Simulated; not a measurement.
**Two runs on Mo3Si**

System: Mo3Si (Pm-3n, 8 atoms in the cell).
Method of the first run: DFT, PBE, plane waves, PAW, Ueff = 4 eV on Mo d, no spin polarisation.

The structure is a generated one, with these elements put on the sites of a known structure type; it need not be a known phase. Text and figures count atoms from 1; the logs count them from 0 in places.

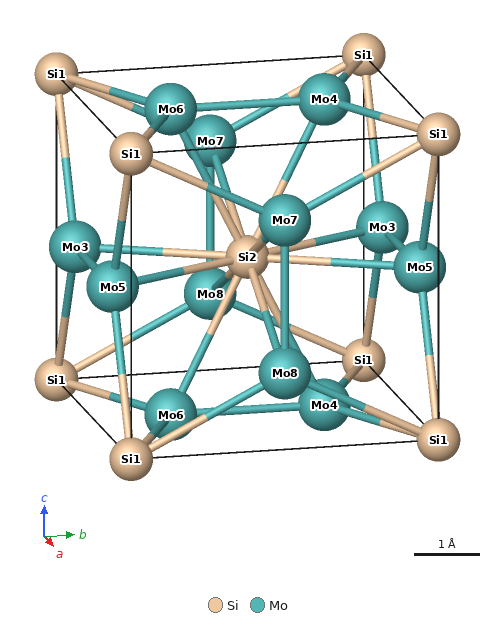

The input geometry (ball-and-stick view of the cell of the calculation, seen slightly off an axis; atoms are numbered from 1 in the order of the input). Near neighbours in the crystal (not all of them lie inside the picture): Si has 12 Mo at 2.73 Å; Mo has 2 Mo at 2.44 Å and 4 Si at 2.73 Å.

**Input file, the first run**
```yaml
crystal:
  lattice:
    - [4.887136, 0.0, 0.0]
    - [0.0, 4.887136, 0.0]
    - [0.0, 0.0, 4.887136]
  atoms:
    - { symbol: Si, position: [0.0, 0.0, 0.0] }
    - { symbol: Si, position: [0.5, 0.5, 0.5] }
    - { symbol: Mo, position: [0.25, 0.0, 0.5] }
    - { symbol: Mo, position: [0.5, 0.75, 0.0] }
    - { symbol: Mo, position: [0.75, 0.0, 0.5] }
    - { symbol: Mo, position: [0.5, 0.25, 0.0] }
    - { symbol: Mo, position: [0.0, 0.5, 0.75] }
    - { symbol: Mo, position: [0.0, 0.5, 0.25] }
  symmetry: { tolerance: 0.0003 }
kpoints:
  mp_grid: { grid: [4, 4, 4], shift: [0, 0, 0] }
magnetization:
  spin_polarized: false
scf:
  occupations: { method: fermi_dirac }
  eigensolver: { kind: davidson }
  mixing: { preconditioner: kerker_dos }
hamiltonian:
  pseudopotentials: { kind: paw }
  xc: pbe
  hubbard: { sites: [{ species: Mo, l: d, u_eff: 4.0 }], double_counting: amf }
basis:
  ecutwfc: 420
output:
  forces: true
  stress: true
  eigenvalues: true
```

Launched with:
```bash
dft run input.yaml --threads 1 --pin off --max-ram 2560MiB --backend cpu --events-out ev --progress --plain --runs-dir out
```

Hardware: 1 thread of Arm Neoverse V1, 24 GiB of memory available, shared host.

**Output, shortened to warnings, some set-up lines, iterations and results (the first run)**
```
Basis set: ecut = 420 eV, 2301 PW (Γ), exchange–correlation on 72×72×72 points (8 copies of the dense FFT grid, shifted against one another)
Symmetry: 48 space group operations
k-points: 10 of 64
Initial density: superposition of atomic densities (chi_scale 0.1, normalization cell, long waves of neutral atoms under a Hubbard term (reshape's long-wave potential 0.00 eV rms, cloud 2.65 Å wide))
[...]
SCF iter   1: F=—  HF=-31014.504986 eV  |F-HF|=—  |Δ(HF+E_count)|=         —  Δρ=9.91e-2  dr2=1.38e1  ethr=1.51e-2  ⟨swp⟩=2.1  Hψ=2890  notcnv=0
SCF iter   2: F=—  HF=-31010.783226 eV  |F-HF|=—  |Δ(HF+E_count)|=    3.72e0  Δρ=4.06e-2  dr2=1.62e0  ethr=1.50e-2  ⟨swp⟩=3.0  Hψ=1348  notcnv=0
SCF iter   3: F=—  HF=-31010.480524 eV  |F-HF|=—  |Δ(HF+E_count)|=   3.03e-1  Δρ=1.30e-2  dr2=1.05e-1  ethr=1.12e-4  ⟨swp⟩=2.0  Hψ=2593  notcnv=0
SCF iter   4: F=—  HF=-31010.487631 eV  |F-HF|=—  |Δ(HF+E_count)|=   7.11e-3  Δρ=1.90e-3  dr2=2.59e-3  ethr=1.12e-4  ⟨swp⟩=3.0  Hψ=1184  notcnv=0
SCF iter   5: F=—  HF=-31010.488142 eV  |F-HF|=—  |Δ(HF+E_count)|=   5.12e-4  Δρ=5.52e-4  dr2=2.48e-4  ethr=2.82e-6  ⟨swp⟩=3.1  Hψ=1539  notcnv=0
SCF iter   6: F=—  HF=-31010.488176 eV  |F-HF|=—  |Δ(HF+E_count)|=   3.37e-5  Δρ=1.43e-4  dr2=1.26e-5  ethr=2.70e-7  ⟨swp⟩=3.0  Hψ=1228  notcnv=0
SCF iter   7: F=—  HF=-31010.488180 eV  |F-HF|=—  |Δ(HF+E_count)|=   4.28e-6  Δρ=2.25e-5  dr2=3.97e-7  ethr=1.37e-8  ⟨swp⟩=3.0  Hψ=1300  notcnv=0
SCF iter   8: F=-31010.488181 eV  HF=-31010.488181 eV  |F-HF|=5.62e-9  |Δ(HF+E_count)|=   6.72e-8  Δρ=4.48e-6  dr2=1.61e-8  ethr=4.32e-10  ⟨swp⟩=3.3  Hψ=1260  notcnv=0
SCF 1 converged in 8 iterations: F = -31010.488181 eV  dr2 = 1.61e-8
  Residual-converged pass: ⟨swp⟩=3.0  Hψ=1370  notcnv=0  max |occ|·‖R‖ = 6.1e-6 eV (tolerance 6.7e-6 eV)  dr2=1.61e-8  dr2_onsite=1.60e-9  max |Δocc| = 1.6e-9
SCF converged after 8 iterations
Free energy (F): -31010.488181 eV
Harris-Foulkes:  -31010.488181 eV  (|F-HF|=5.62e-9)
Internal energy: -31010.328840 eV  (E = F + TS)
E sigma→0 (E₀):  -31010.408510 eV
Entropy (-TS):   -0.159340 eV (-19.918 meV/atom)
Fermi energy:    19.677083 eV
--- Per-component energies (eV) ---
  E_band       = -341.233609
  E_kinetic    = 2747.215165
  E_local      = -5513.056061  (includes V_loc(G=0)·N_el)
  E_nonlocal   = 908.522825
  E_hartree    = 1932.901574
  E_xc         = -1218.701597
  E_vxc        = -1477.736265  (∫ρ·V_xc dr)
  E_hubbard    = -0.357435  (on-site DFT+U / exact-exchange correction)
  E_vhub       = -0.714836  (the Hubbard potential's part of the band-sum identity)
  E_paw        = -20235.148778  (= ΣΔE_a)
  E_vpaw       = -871.271878  (= ΣTr[D̂ρ^β])
  E_aug_tail   = 0.000335  (compensation charges beyond the density's cutoff)
  E_ewald      = -9631.704867
  E_smearing   = -0.159340  (= −TS)
  E_closure    = -0.000000  (closes the sum)
  Σ components = -31010.488181   (vs F -31010.488181, Δ=0.00e0)
DFT+U double counting: amf (around mean field; hamiltonian.hubbard.double_counting)
--- Forces (eV/Å), atoms counted from 1 ---
  atom   1  Si    -0.00000000     0.00000000     0.00000000
  atom   2  Si    -0.00000000     0.00000000     0.00000000
  atom   3  Mo     0.00000000     0.00000000     0.00000000
  atom   4  Mo    -0.00000000    -0.00000000     0.00000000
  atom   5  Mo     0.00000000    -0.00000000     0.00000000
  atom   6  Mo     0.00000000     0.00000000    -0.00000000
  atom   7  Mo    -0.00000000    -0.00000000     0.00000000
  atom   8  Mo     0.00000000     0.00000000     0.00000000
  max |Σ_I F_I| component: 6.94e-18 eV/Å
--- Stress (GPa, compression-positive) ---
        4.926527       0.000000       0.000000
       -0.000000       4.926527      -0.000000
        0.000000       0.000000       4.926527
  P = ⅓ Tr σ = 4.9265 GPa (49.265 kbar)
Occupation matrices written to [file]
```

The input of the second run differs as follows (lines with − go, lines with + come):
```diff
-  eigensolver: { kind: davidson }
-  mixing: { preconditioner: kerker_dos }
-  hubbard: { sites: [{ species: Mo, l: d, u_eff: 4.0 }], double_counting: amf }
+  xc_grid: 2
```

How does the second run compare with the first run?

The total energies belong to different models, so their difference says nothing on which is more stable or more accurate. The pressure goes from 4.93 to 3.87 GPa. The SCF takes 6 iterations against 8. On the same kind of shared host the second run took about 0.46 times as long. The two runs start from different initial densities, which also moves the count.

**Output, shortened to warnings, some set-up lines, iterations and results (the second run)**
```
Basis set: ecut = 420 eV, 2301 PW (Γ), exchange–correlation on 72×72×72 points (8 copies of the dense FFT grid, shifted against one another)
Symmetry: 48 space group operations
k-points: 10 of 64
Initial density: superposition of atomic densities (neutral atoms: chi_scale 0, normalization atom), corrected by the library's trained network
[...]
SCF iter   1: F=—  HF=-31010.244321 eV  |F-HF|=—  |Δ(HF+E_count)|=         —  Δρ=6.26e-3  dr2=2.83e-2  ethr=1.77e-3  ⟨swp⟩=5.4  Hψ=1933  notcnv=0
SCF iter   2: F=—  HF=-31010.239858 eV  |F-HF|=—  |Δ(HF+E_count)|=   4.46e-3  Δρ=3.32e-3  dr2=8.39e-3  ethr=3.08e-5  ⟨swp⟩=1.7  Hψ=681  notcnv=0
SCF iter   3: F=—  HF=-31010.238011 eV  |F-HF|=—  |Δ(HF+E_count)|=   1.85e-3  Δρ=4.33e-4  dr2=9.54e-5  ethr=9.12e-6  ⟨swp⟩=3.0  Hψ=1032  notcnv=0
SCF iter   4: F=—  HF=-31010.238002 eV  |F-HF|=—  |Δ(HF+E_count)|=   9.13e-6  Δρ=7.21e-5  dr2=5.23e-6  ethr=1.04e-7  ⟨swp⟩=2.0  Hψ=1017  notcnv=0
SCF iter   5: F=—  HF=-31010.238001 eV  |F-HF|=—  |Δ(HF+E_count)|=   1.04e-6  Δρ=1.44e-5  dr2=1.48e-7  ethr=5.69e-9  ⟨swp⟩=2.2  Hψ=809  notcnv=0
SCF iter   6: F=-31010.238001 eV  HF=-31010.238001 eV  |F-HF|=1.20e-10  |Δ(HF+E_count)|=   1.15e-9  Δρ=2.67e-6  dr2=4.66e-9  ethr=1.09e-10  ⟨swp⟩=5.0  Hψ=1943  notcnv=0
SCF 1 converged in 6 iterations: F = -31010.238001 eV  dr2 = 4.66e-9
SCF converged after 6 iterations
Free energy (F): -31010.238001 eV
Harris-Foulkes:  -31010.238001 eV  (|F-HF|=1.20e-10)
Internal energy: -31010.089674 eV  (E = F + TS)
E sigma→0 (E₀):  -31010.163838 eV
Entropy (-TS):   -0.148327 eV (-18.541 meV/atom)
Fermi energy:    19.746152 eV
--- Per-component energies (eV) ---
  E_band       = -341.241720
  E_kinetic    = 2746.794976
  E_local      = -5512.290213  (includes V_loc(G=0)·N_el)
  E_nonlocal   = 908.472942
  E_hartree    = 1932.298296
  E_xc         = -1218.565371
  E_vxc        = -1477.573148  (∫ρ·V_xc dr)
  E_paw        = -20235.095773  (= ΣΔE_a)
  E_vpaw       = -871.242691  (= ΣTr[D̂ρ^β])
  E_aug_tail   = 0.000336  (compensation charges beyond the density's cutoff)
  E_ewald      = -9631.704867
  E_smearing   = -0.148327  (= −TS)
  E_closure    = -0.000000  (closes the sum)
  Σ components = -31010.238001   (vs F -31010.238001, Δ=0.00e0)
--- Forces (eV/Å), atoms counted from 1 ---
  atom   1  Si    -0.00000000     0.00000000    -0.00000000
  atom   2  Si    -0.00000000     0.00000000     0.00000000
  atom   3  Mo     0.00000000     0.00000000     0.00000000
  atom   4  Mo    -0.00000000    -0.00000000     0.00000000
  atom   5  Mo     0.00000000    -0.00000000     0.00000000
  atom   6  Mo     0.00000000     0.00000000     0.00000000
  atom   7  Mo     0.00000000    -0.00000000    -0.00000000
  atom   8  Mo     0.00000000     0.00000000     0.00000000
  max |Σ_I F_I| component: 3.35e-17 eV/Å
--- Stress (GPa, compression-positive) ---
        3.874203       0.000000       0.000000
        0.000000       3.874203       0.000000
        0.000000       0.000000       3.874203
  P = ⅓ Tr σ = 3.8742 GPa (38.742 kbar)
```

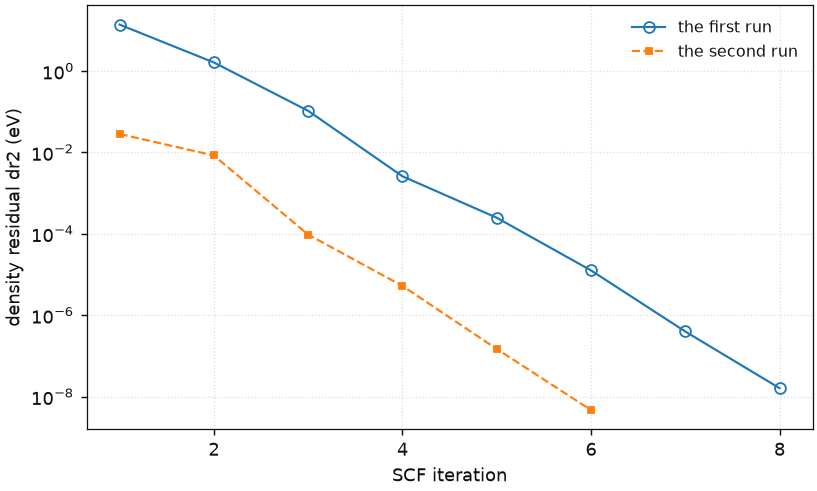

Convergence of the two runs: density residual dr2 against the SCF iteration. The first run takes 8 iterations in all, and the second run takes 6.

**The two runs side by side**

```csv
quantity,the first run,the second run
outcome,converged,converged
free energy per atom (eV),−3876.3110,−3876.2798
"energy per atom, smearing taken to zero (eV)",−3876.3011,−3876.2705
pressure (GPa),4.93,3.87
largest force (eV/Å),0.000,0.000
SCF iterations,8,6
irreducible k-points,10,10
plane waves at Γ,2301,2301
wall time (shared host),9.2 s,4.2 s
```
